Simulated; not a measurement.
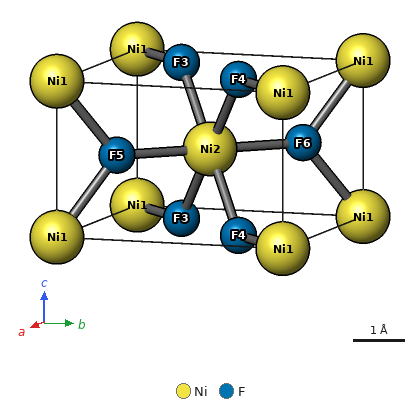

**Figure 1.** The structure as given in the input (ball-and-stick view of the cell of the calculation, seen slightly off an axis; atoms are numbered from 1 in the order of the input).

## Two runs on NiF2

System: NiF2 (6 atoms in the cell).
Method of the first run: DFT, PBEsol, plane waves, PAW, Ueff = 5 eV on Ni d, spin-polarised.

The structure is a generated one, with these elements put on the sites of a known structure type; it need not be a known phase. Text and figures count atoms from 1; the logs count them from 0 in places.

## Input file, the first run
```yaml
crystal:
  lattice:
    - [4.72051069, 0.0, 0.0]
    - [0.0, 4.72051069, 0.0]
    - [0.0, 0.0, 3.10303562]
  atoms:
    - { symbol: Ni, position: [0.0, 0.0, 0.0], spin: 1.6 }
    - { symbol: Ni, position: [0.5, 0.5, 0.5], spin: -1.6 }
    - { symbol: F, position: [0.304, 0.304, 0.0] }
    - { symbol: F, position: [0.696, 0.696, 0.0] }
    - { symbol: F, position: [0.804, 0.196, 0.5] }
    - { symbol: F, position: [0.196, 0.804, 0.5] }
kpoints:
  mp_grid: { grid: [4, 4, 6], shift: [0, 0, 0] }
magnetization:
  spin_polarized: true
scf:
  occupations: { method: gaussian, width: 0.0179 }
hamiltonian:
  pseudopotentials: { kind: paw }
  xc: pbesol
  hubbard: { sites: [{ species: Ni, l: d, u_eff: 5.0 }], double_counting: fll }
basis:
  ecutwfc: 420
output:
  forces: true
  stress: true
  eigenvalues: true
```

Launched with:
```bash
dft run input.yaml --threads 1 --pin off --max-ram 2560MiB --backend cpu --events-out ev --progress --plain --runs-dir out
```

Hardware: 1 thread of Intel Xeon (Sapphire Rapids), 64 GiB of memory available, shared host.

## Output, shortened to warnings, some set-up lines, iterations and results (the first run)
```
Basis set: ecut = 420 eV, 1363 PW (Γ), exchange–correlation on 64×64×48 points (8 copies of the dense FFT grid, shifted against one another)
Symmetry: 8 space group operations
k-points: 28 of 96
Initial density: superposition of atomic densities (chi_scale 0.1, normalization cell, long waves kept (reshape's long-wave potential 0.03 eV rms))
[...]
SCF iter   1: F=—  HF=-14840.318261 eV  |F-HF|=—  |Δ(HF+E_count)|=         —  Δρ=3.22e-1 (↑3.22e-1 ↓3.22e-1)  dr2=1.95e2  dr2_m=9.61e0  M=0.000 μB ∫|m|=0.425 μB  β_m=0.30  …
SCF iter   2: F=—  HF=-14806.070524 eV  |F-HF|=—  |Δ(HF+E_count)|=    3.42e1  Δρ=6.14e-2 (↑6.14e-2 ↓6.14e-2)  dr2=5.50e0  dr2_m=5.45e-1  M=0.000 μB ∫|m|=2.703 μB  β_m=1.00  …
SCF iter   3: F=—  HF=-14805.416380 eV  |F-HF|=—  |Δ(HF+E_count)|=   6.54e-1  Δρ=4.85e-2 (↑4.85e-2 ↓4.85e-2)  dr2=1.65e0  dr2_m=5.74e-1  M=0.000 μB ∫|m|=3.313 μB  β_m=1.00  …
SCF iter   4: F=—  HF=-14806.126156 eV  |F-HF|=—  |Δ(HF+E_count)|=   7.10e-1  Δρ=1.84e-2 (↑1.84e-2 ↓1.84e-2)  dr2=1.48e-1  dr2_m=1.65e-1  M=0.000 μB ∫|m|=3.573 μB  β_m=1.00  …
SCF iter   5: F=—  HF=-14807.298465 eV  |F-HF|=—  |Δ(HF+E_count)|=    1.17e0  Δρ=1.67e-2 (↑1.67e-2 ↓1.67e-2)  dr2=2.99e-1  dr2_m=6.70e-2  M=0.000 μB ∫|m|=3.732 μB  β_m=1.00  …
[... 6 lines ...]
SCF iter  12: F=—  HF=-14808.958531 eV  |F-HF|=—  |Δ(HF+E_count)|=   5.97e-5  Δρ=1.02e-4 (↑1.02e-4 ↓1.02e-4)  dr2=4.97e-6  dr2_m=3.20e-6  M=0.000 μB ∫|m|=3.843 μB  β_m=0.92  …
SCF iter  13: F=—  HF=-14808.958540 eV  |F-HF|=—  |Δ(HF+E_count)|=   9.20e-6  Δρ=5.11e-5 (↑5.10e-5 ↓5.11e-5)  dr2=1.54e-6  dr2_m=5.71e-7  M=0.000 μB ∫|m|=3.843 μB  β_m=0.96  …
SCF iter  14: F=-14808.958542 eV  HF=-14808.958542 eV  |F-HF|=2.46e-9  |Δ(HF+E_count)|=   2.39e-6  Δρ=7.75e-6 (↑6.74e-6 ↓7.75e-6)  dr2=7.01e-8  dr2_m=1.10e-8  M=0.000 μB …
SCF 1 converged in 14 iterations: F = -14808.958542 eV  dr2 = 7.01e-8
SCF iter   1: F=—  HF=-14808.958542 eV  |F-HF|=—  |Δ(HF+E_count)|=         —  Δρ=7.75e-6 (↑6.74e-6 ↓7.75e-6)  dr2=7.00e-8  dr2_m=1.10e-8  M=0.000 μB ∫|m|=3.843 μB  …
preconditioner: auto → Resta (q_TF=auto, 2.693 Å⁻¹)  ε∞=4.7  [insulator: Δε(μ)=4.235 eV  Ē_g=16.114 eV  σ=0.018 eV  W_gap=1.00  n_scr=22 (ndim 8)  ℏωp=30.9 eV  f_vac=0.163  D(μ)=0.00/eV (n_scr^D=0)  ε∞_Penn≈4.7]
spin=Collinear: Resta preconditioning applied to the charge; magnetization (m = ρ↑ − ρ↓) channel mixes plain (no charge-response kernel on spin).
an SCF along what the orbitals of the run's state read of its open shells (or to have them read: on a GPU, or by another smearing), with 4 of the crystal's symmetry operations given up (40 k-points in place of 28), reached no lower state that the run goes on to. This is no proof of a minimum
SCF converged after 14 iterations
Magnetization: 0.0000 μB (32.0000 up, 32.0000 down)
Absolute magnetization: 3.8435 μB (∫|ρ↑−ρ↓|, with the PAW one-centre terms)
Spin contamination: 1.9789 ħ² per cell (⟨S²⟩ above its minimum at these occupations)
Per-site moments (μB) at R_I (Å): [(1.7307136267699446, 0.8371466039862973), (-1.730715929637167, 0.8371466039862973), (-0.03005542495966902, 0.8371466039862973), (-0.030055424959668984, 0.8371466039862974), (0.030056819998675738, 0.8371466039862973), (0.030056819998675616, 0.8371466039862973)]
Free energy (F): -14808.958542 eV
Harris-Foulkes:  -14808.958542 eV  (|F-HF|=2.46e-9)
Internal energy: -14808.958542 eV  (E = F + TS)
E sigma→0 (E₀):  -14808.958542 eV
Fermi energy:    6.752337 eV
--- Per-component energies (eV) ---
  E_band       = -1124.792949
  E_kinetic    = 1366.621660
  E_local      = -11415.628363  (includes V_loc(G=0)·N_el)
  E_nonlocal   = 1584.021037
  E_hartree    = 4652.385913
  E_xc         = -473.569100
  E_vxc        = -611.205007  (∫ρ·V_xc dr)
  E_hubbard    = 1.041770  (on-site DFT+U / exact-exchange correction)
  E_vhub       = -38.942012  (the Hubbard potential's part of the band-sum identity)
  E_paw        = -3968.880206  (= ΣΔE_a)
  E_vpaw       = -1314.421278  (= ΣTr[D̂ρ^β])
  E_aug_tail   = 0.009718  (compensation charges beyond the density's cutoff)
  E_ewald      = -6555.525320
  E_core_change = 0.564348  (= ΣΔE_core)
  E_smearing   = -0.000000  (= −TS)
  E_closure    = -0.000000  (closes the sum)
  Σ components = -14808.958542   (vs F -14808.958542, Δ=0.00e0)
--- Forces (eV/Å), atoms counted from 1 ---
  atom   1  Ni    -0.00000000    -0.00000000     0.00000000
  atom   2  Ni     0.00000000     0.00000000     0.00000000
  atom   3  F      0.01489055     0.01489055     0.00000000
  atom   4  F     -0.01489055    -0.01489055     0.00000000
  atom   5  F      0.01489779    -0.01489779     0.00000000
  atom   6  F     -0.01489779     0.01489779     0.00000000
  max |Σ_I F_I| component: 1.73e-18 eV/Å
--- Stress (GPa, compression-positive) ---
[...]
```

For the second run the input was changed thus:
```diff
-  hubbard: { sites: [{ species: Ni, l: d, u_eff: 5.0 }], double_counting: fll }
```

Predict how the results change.

The total energies belong to different models, so their difference says nothing on which is more stable or more accurate. The gap on the mesh goes from 4.24 to 1.05 eV. The pressure goes from −3.82 to −6.45 GPa. U penalises partly filled orbitals: filled states of the shell move down and empty ones up, so the larger U gives the wider gap. On the same kind of shared host the second run took about 0.6 times as long.

## Output, shortened to warnings, some set-up lines, iterations and results (the second run)
```
Basis set: ecut = 420 eV, 1363 PW (Γ), exchange–correlation on 64×64×48 points (8 copies of the dense FFT grid, shifted against one another)
Symmetry: 8 space group operations
k-points: 28 of 96
Initial density: superposition of atomic densities (chi_scale 0.1, normalization cell, long waves kept (reshape's long-wave potential 0.03 eV rms))
[...]
SCF iter   1: F=—  HF=-14822.305506 eV  |F-HF|=—  |Δ(HF+E_count)|=         —  Δρ=2.76e-1 (↑2.76e-1 ↓2.76e-1)  dr2=1.32e2  dr2_m=9.29e0  M=-0.000 μB ∫|m|=0.209 μB  β_m=0.30  …
SCF iter   2: F=—  HF=-14811.870238 eV  |F-HF|=—  |Δ(HF+E_count)|=    1.04e1  Δρ=6.73e-2 (↑6.73e-2 ↓6.72e-2)  dr2=1.94e0  dr2_m=1.69e0  M=0.000 μB ∫|m|=3.267 μB  β_m=0.29  …
SCF iter   3: F=—  HF=-14810.768147 eV  |F-HF|=—  |Δ(HF+E_count)|=    1.10e0  Δρ=4.94e-2 (↑4.94e-2 ↓4.94e-2)  dr2=1.58e0  dr2_m=9.31e-1  M=0.000 μB ∫|m|=3.291 μB  β_m=0.65  …
SCF iter   4: F=—  HF=-14810.372100 eV  |F-HF|=—  |Δ(HF+E_count)|=   3.96e-1  Δρ=2.18e-2 (↑2.18e-2 ↓2.17e-2)  dr2=4.87e-1  dr2_m=4.99e-2  M=0.000 μB ∫|m|=3.638 μB  β_m=0.65  …
SCF iter   5: F=—  HF=-14810.266539 eV  |F-HF|=—  |Δ(HF+E_count)|=   1.06e-1  Δρ=9.59e-3 (↑9.59e-3 ↓9.59e-3)  dr2=7.24e-2  dr2_m=3.03e-2  M=0.000 μB ∫|m|=3.618 μB  β_m=0.78  …
SCF iter   6: F=—  HF=-14810.276577 eV  |F-HF|=—  |Δ(HF+E_count)|=   1.00e-2  Δρ=3.77e-3 (↑3.77e-3 ↓3.76e-3)  dr2=7.14e-3  dr2_m=6.76e-3  M=0.000 μB ∫|m|=3.620 μB  β_m=0.74  …
SCF iter   7: F=—  HF=-14810.276977 eV  |F-HF|=—  |Δ(HF+E_count)|=   4.00e-4  Δρ=1.67e-3 (↑1.67e-3 ↓1.67e-3)  dr2=1.75e-3  dr2_m=1.37e-3  M=0.000 μB ∫|m|=3.623 μB  β_m=0.87  …
SCF iter   8: F=—  HF=-14810.277346 eV  |F-HF|=—  |Δ(HF+E_count)|=   3.69e-4  Δρ=1.51e-4 (↑1.51e-4 ↓1.30e-4)  dr2=3.23e-5  dr2_m=5.55e-6  M=0.000 μB ∫|m|=3.623 μB  β_m=0.94  …
SCF iter   9: F=—  HF=-14810.277473 eV  |F-HF|=—  |Δ(HF+E_count)|=   1.27e-4  Δρ=2.26e-4 (↑2.26e-4 ↓1.23e-4)  dr2=1.98e-5  dr2_m=1.48e-5  M=0.000 μB ∫|m|=3.623 μB  β_m=0.94  …
SCF iter  10: F=—  HF=-14810.277474 eV  |F-HF|=—  |Δ(HF+E_count)|=   1.40e-6  Δρ=1.04e-4 (↑8.30e-5 ↓1.04e-4)  dr2=1.48e-5  dr2_m=1.94e-7  M=0.000 μB ∫|m|=3.623 μB  β_m=0.71  …
SCF iter  11: F=—  HF=-14810.277472 eV  |F-HF|=—  |Δ(HF+E_count)|=   2.32e-6  Δρ=1.65e-5 (↑1.65e-5 ↓1.04e-5)  dr2=3.70e-7  dr2_m=2.95e-8  M=0.000 μB ∫|m|=3.623 μB  β_m=0.86  …
SCF iter  12: F=—  HF=-14810.277472 eV  |F-HF|=—  |Δ(HF+E_count)|=   1.93e-7  Δρ=9.66e-6 (↑7.31e-6 ↓9.66e-6)  dr2=1.15e-7  dr2_m=1.86e-9  M=0.000 μB ∫|m|=3.623 μB  β_m=0.72  …
SCF iter  13: F=-14810.277472 eV  HF=-14810.277472 eV  |F-HF|=2.38e-8  |Δ(HF+E_count)|=   2.17e-8  Δρ=5.69e-6 (↑5.69e-6 ↓4.32e-6)  dr2=2.73e-8  dr2_m=3.03e-9  M=0.000 μB …
SCF 1 converged in 13 iterations: F = -14810.277472 eV  dr2 = 2.73e-8
SCF converged after 13 iterations
Magnetization: 0.0000 μB (32.0000 up, 32.0000 down)
Absolute magnetization: 3.6259 μB (∫|ρ↑−ρ↓|, with the PAW one-centre terms)
Spin contamination: 1.8530 ħ² per cell (⟨S²⟩ above its minimum at these occupations)
Per-site moments (μB) at R_I (Å): [(1.5857614647727225, 0.8371466039862973), (-1.5857629210584165, 0.8371466039862973), (-0.04714176880655544, 0.8371466039862973), (-0.04714176880655521, 0.8371466039862974), (0.047142369195890106, 0.8371466039862973), (0.04714236919589024, 0.8371466039862973)]
Free energy (F): -14810.277472 eV
Harris-Foulkes:  -14810.277472 eV  (|F-HF|=2.38e-8)
Internal energy: -14810.277472 eV  (E = F + TS)
E sigma→0 (E₀):  -14810.277472 eV
Fermi energy:    6.910018 eV
--- Per-component energies (eV) ---
  E_band       = -1076.172684
  E_kinetic    = 1368.690393
  E_local      = -11431.533279  (includes V_loc(G=0)·N_el)
  E_nonlocal   = 1587.147257
  E_hartree    = 4666.122827
  E_xc         = -473.407751
  E_vxc        = -611.002242  (∫ρ·V_xc dr)
  E_paw        = -3972.345595  (= ΣΔE_a)
  E_vpaw       = -1321.741333  (= ΣTr[D̂ρ^β])
  E_aug_tail   = 0.009650  (compensation charges beyond the density's cutoff)
  E_ewald      = -6555.525320
  E_core_change = 0.564348  (= ΣΔE_core)
  E_smearing   = -0.000000  (= −TS)
  E_closure    = -0.000000  (closes the sum)
  Σ components = -14810.277472   (vs F -14810.277472, Δ=0.00e0)
--- Forces (eV/Å), atoms counted from 1 ---
  atom   1  Ni    -0.00000000    -0.00000000     0.00000000
  atom   2  Ni     0.00000000     0.00000000     0.00000000
  atom   3  F      0.02499186     0.02499186     0.00000000
  atom   4  F     -0.02499186    -0.02499186     0.00000000
  atom   5  F      0.02498304    -0.02498304     0.00000000
  atom   6  F     -0.02498304     0.02498304     0.00000000
  max |Σ_I F_I| component: 3.47e-18 eV/Å
--- Stress (GPa, compression-positive) ---
       -6.001700      -0.000020       0.000000
       -0.000020      -6.001700       0.000000
        0.000000       0.000000      -7.348341
  P = ⅓ Tr σ = -6.4506 GPa (-64.506 kbar)
```

## The two runs side by side

```csv
quantity,the first run,the second run
outcome,converged,converged
free energy per atom (eV),−2468.1598,−2468.3796
gap on the mesh (eV),4.24,1.05
net moment of the cell (μB),0.00,0.00
absolute moment of the cell (μB),3.84,3.63
pressure (GPa),−3.82,−6.45
largest force (eV/Å),0.021,0.035
irreducible k-points,28,28
plane waves at Γ,1363,1363
SCF iterations,–,13
wall time (shared host),15 s,9.1 s
```

For the second run: Semilocal DFT without U tends to delocalise the d electrons of such compounds and to underestimate the gap. The cell is under a tension of 6.5 GPa at this level, so it is not at its volume of zero pressure.
